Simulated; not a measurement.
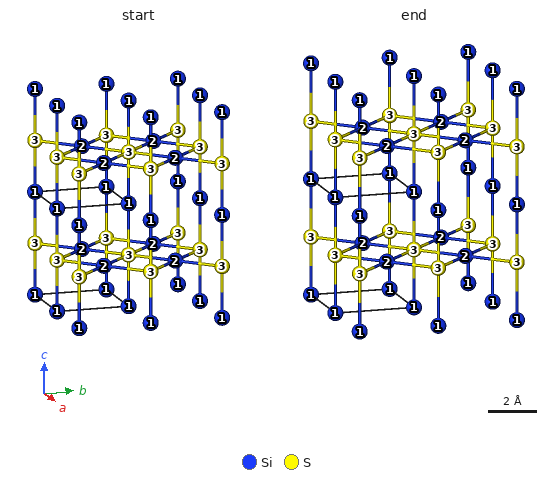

The structure of crystalline Si2S (a generated structure, set up in P4/mmm) (coarse preliminary run) before (left) and after (right) a relaxation, at one scale.

A ball-and-stick model of the cell of the calculation, repeated 2 × 2 × 2 with one cell outlined, seen slightly off an axis.

These are results of DFT PBE, scalar-relativistic, plane waves, PAW, not measurements. Set-up: plane-wave cutoff 420 eV; k-point mesh 6 × 6 × 4; occupations gaussian; smearing width 0.1 eV; no spin polarisation; cell and atoms relaxed; force threshold 0.04 eV/Å; at most 70 steps.

Question: Summarise the run.

Answer: After 6 accepted moves (8 points after the start) the energy has fallen by 306 meV per atom. All forces vanish by symmetry, so only the cell relaxes. Pressure: 23.84 GPa at the start and 0.20 GPa at the end. The line search rejected the trial step at point 6 of the run, counted from 0. The SCF was repeated once at an unchanged geometry on a basis and grid sized afresh for the cell, which shifted the energy by 3.2 meV per atom at most. No atom moves by more than 0.005 Å relative to the cell. The drawn cell changes as follows: a = b 3.151 → 3.467 Å (+10.0 %), c 4.456 → 5.011 Å (+12.5 %); the volume changes by +36.2 %. Near-neighbour distances that change, for instance: Si1–S3 2.228 → 2.506 Å, Si2–S3 2.228 → 2.452 Å. The space group stays P4/mmm (No. 123). The run took 11 s on 1 thread of Arm Neoverse V1 (shared host), peak memory 0.31 GiB.
